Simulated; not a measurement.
System: Au, space group P6_3/mmc (No. 194).

The given structure:
```cif
data_structure
_symmetry_space_group_name_H-M 'P 1'
_symmetry_Int_Tables_number 1
_cell_length_a 2.8436
_cell_length_b 2.8436
_cell_length_c 9.4682
_cell_angle_alpha 90.000
_cell_angle_beta 90.000
_cell_angle_gamma 120.000
_cell_volume 66.30
loop_
_atom_site_label
_atom_site_type_symbol
_atom_site_fract_x
_atom_site_fract_y
_atom_site_fract_z
_atom_site_occupancy
Au1 Au 0.00000 0.00000 0.00000 1
Au2 Au 0.00000 0.00000 0.50000 1
Au3 Au 0.33333 0.66667 0.25000 1
Au4 Au 0.66667 0.33333 0.75000 1
```

Method: plane-wave DFT, scalar-relativistic PAW made under PBE with cores redone for the functional, no dispersion; the given relaxed cell is scaled uniformly, energy at zero smearing counts from the unscaled cell, pressure at the given Fermi-Dirac smearing is positive in compression. Level: LDA, no spin polarisation.

wave cutoff 420 eV; smearing width 0.1 eV; k mesh 14×14×4.

V(given) is 16.58 Å³/atom.

Predict the energy change per atom and pressure against V/V(given). The V/V(given) takes the values 0.88, 0.92, 0.96, 1.00, 1.04, 1.08, 1.12.

A third-order Birch–Murnaghan fit gives V0 = 16.58 Å³/atom, B0 = 193 GPa and B′ = 5.7. The energy change per atom is 193 meV at V/V(given) 0.88 and 111 meV at 1.12; the lowest computed point is at V/V(given) 1.00 (0 meV), in a single well. The pressure falls from 35.67 GPa at V/V(given) 0.88 to −15.67 GPa at 1.12, and changes sign near 1.00.

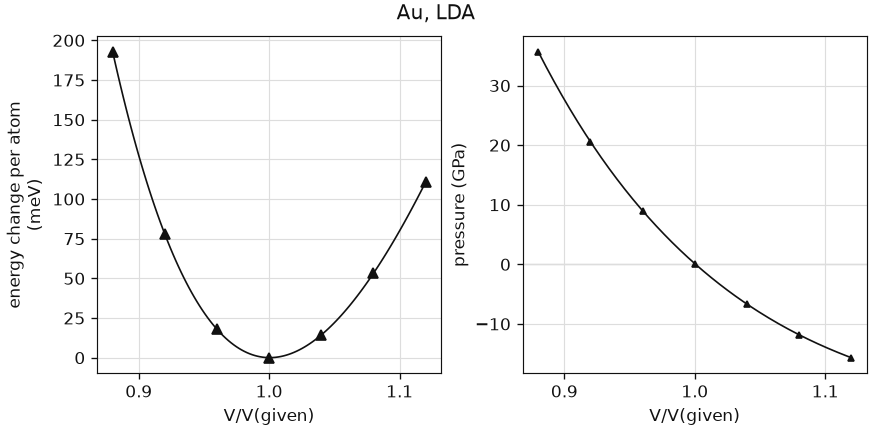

Timing: 7 timed runs behind this (inputs of 4 atoms) took 1.1 to 2 s of wall time each (median 1.4 s), on 2 threads of AMD EPYC 9R45 (Zen 5). Launch command: `dft run input.yaml --threads 2 --pin off --max-ram 5120MiB --backend cpu --events-out ev --progress --plain --runs-dir out`. The hosts were shared, and the program was a development build.
